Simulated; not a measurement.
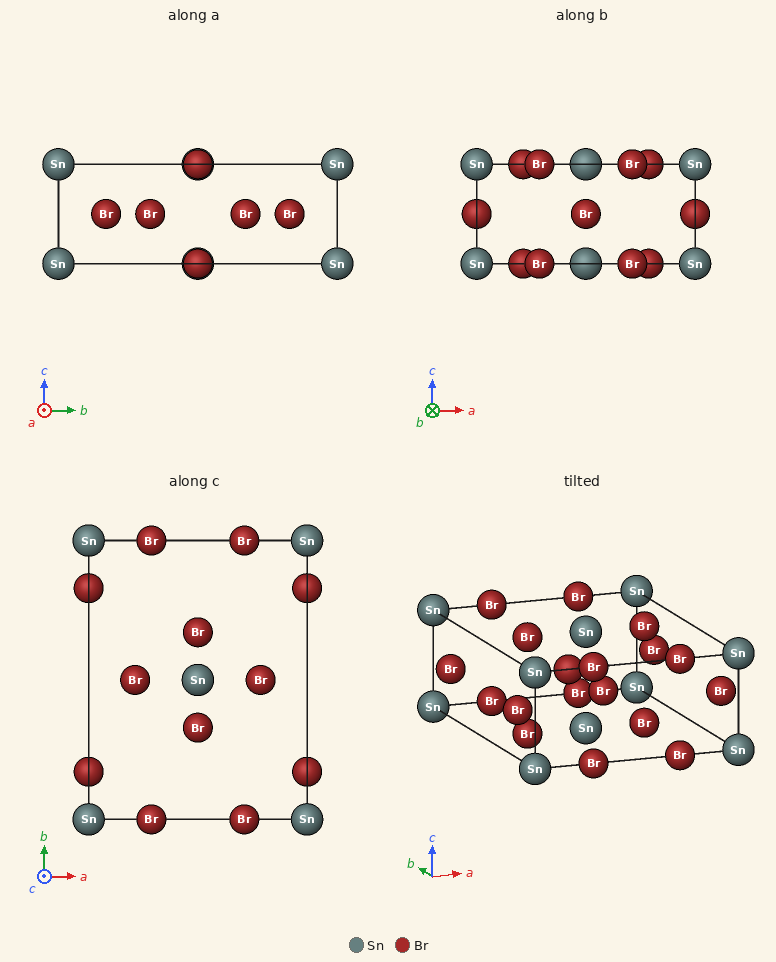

View along the a axis, along the b axis, along the c axis and slightly off an axis, drawn as a spheres-only model. The box is the conventional unit cell; atoms on or close to its faces, edges and corners are drawn wherever they repeat.

Lattice parameters: a = 8.7876 Å, b = 11.2179 Å, c = 3.9967 Å, α = 90.000°, β = 90.000°, γ = 90.000°.

### Set out the cell and atoms as a CIF in P1 with every atom of the cell, with free fractional coordinates to two decimals.

```cif
data_structure
_symmetry_space_group_name_H-M 'P 1'
_symmetry_Int_Tables_number 1
_cell_length_a 8.7876
_cell_length_b 11.2179
_cell_length_c 3.9967
_cell_angle_alpha 90.000
_cell_angle_beta 90.000
_cell_angle_gamma 90.000
_cell_volume 394.00
loop_
_atom_site_label
_atom_site_type_symbol
_atom_site_fract_x
_atom_site_fract_y
_atom_site_fract_z
_atom_site_occupancy
Sn1 Sn 0.00 0.00 0.00 1
Br1 Br 0.71 0.00 0.00 1
Br2 Br 0.29 0.00 0.00 1
Br3 Br 0.50 0.33 0.50 1
Br4 Br 0.50 0.67 0.50 1
Sn2 Sn 0.50 0.50 0.00 1
Br5 Br 0.21 0.50 0.00 1
Br6 Br 0.79 0.50 0.00 1
Br7 Br 0.00 0.83 0.50 1
Br8 Br 0.00 0.17 0.50 1
```

The structure comes from a structure type filled with these elements by a generator (whether the compound takes this form wasn't checked). Earlier steps of the study may have refined or changed the cell and positions. It was set up as input for a calculation with the program.

Cost: the PBE elastic-constant run behind this (5 atoms in its input) was stopped at its time limit after 7.1 min of wall time on one thread of Arm Neoverse V1, with a peak memory of 0.54 GiB. Launch command: `dft run input.yaml --threads 1 --pin off --max-ram 2560MiB --backend cpu --events-out ev --progress --plain --runs-dir out`. The host was shared, and the program was a development build.
